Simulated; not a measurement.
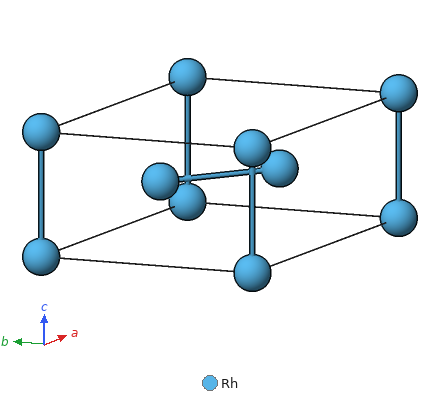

The structure; the drawing may span several cells.

Given this structure, coordinates from a relaxation with DFT, RPBE, plane waves (420 eV) with PAW, scalar-relativistic; the starting structure was generated, so it need not be a known form of this composition, written in its standard cell:

```cif
data_structure
_symmetry_space_group_name_H-M 'P 1'
_symmetry_Int_Tables_number 1
_cell_length_a 4.3663
_cell_length_b 4.3663
_cell_length_c 2.6804
_cell_angle_alpha 90.000
_cell_angle_beta 90.000
_cell_angle_gamma 120.000
_cell_volume 44.26
loop_
_atom_site_label
_atom_site_type_symbol
_atom_site_fract_x
_atom_site_fract_y
_atom_site_fract_z
_atom_site_occupancy
Rh1 Rh 0.00000 0.00000 0.00000 1
Rh2 Rh 0.33333 0.66667 0.50000 1
Rh3 Rh 0.66667 0.33333 0.50000 1
```

**Predict the [001] zone-axis pattern (200 kV, kinematic, B = 0.3 Å²).**

The spots form a hexagonal net with both shortest vectors at d = 2.18 Å, 60.0° apart. They are 2 -1 0 and 1 1 0. The pattern has symmetry 6mm. Reflections such as 0 1 0, 1 -1 0, 1 0 0 are allowed by the space group alone, but for these atoms absent or too weak to see.

Strongest reflections with d > 0.80 Å, one of each family (|F|² from tabulated Gaussian fits of the electron scattering factors, times a small damping for the curvature of the Ewald sphere):

```csv
hkl,d (Å),I (strongest = 100)
2 -1 0,2.183,100
3 0 0,1.260,32
4 -2 0,1.092,21
5 -1 0,0.825,9
```

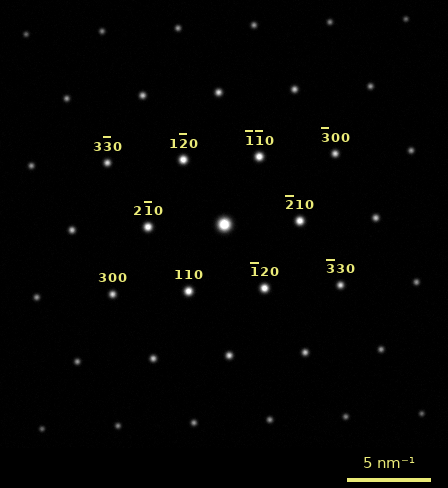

Calculated pattern, seen from the source side with [001] pointing towards the source.

Time and hardware: the RPBE relaxation behind this (3 atoms in its input) took 6.7 s of wall time on 2 threads (processor not recorded). The program was a development build.
